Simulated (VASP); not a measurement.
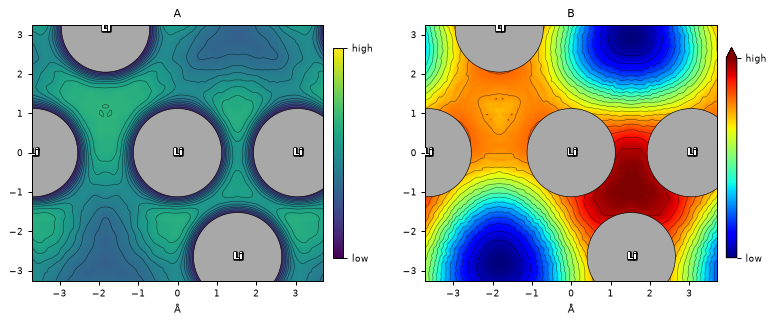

Li: 2 fields on the (001) plane of the conventional cell, with unlabelled colour scales. Grey discs cover the atomic cores.

Space group R-3m; a generated structure, not necessarily the stable one.

Computed with VASP 6.6.1, Kohn-Sham DFT of a periodic cell, PBE, VASP PAW PBE potentials, recommended.

> Which field does each panel show? The fields are: electron localisation function and valence pseudo-density.

Panel A: electron localisation function. Panel B: valence pseudo-density.

The PBE single point behind this (12 atoms in its input) took 52 s of wall time on one MPI rank of Intel Xeon 6975P-C (Granite Rapids). The host was shared with other jobs, which can slow a run.
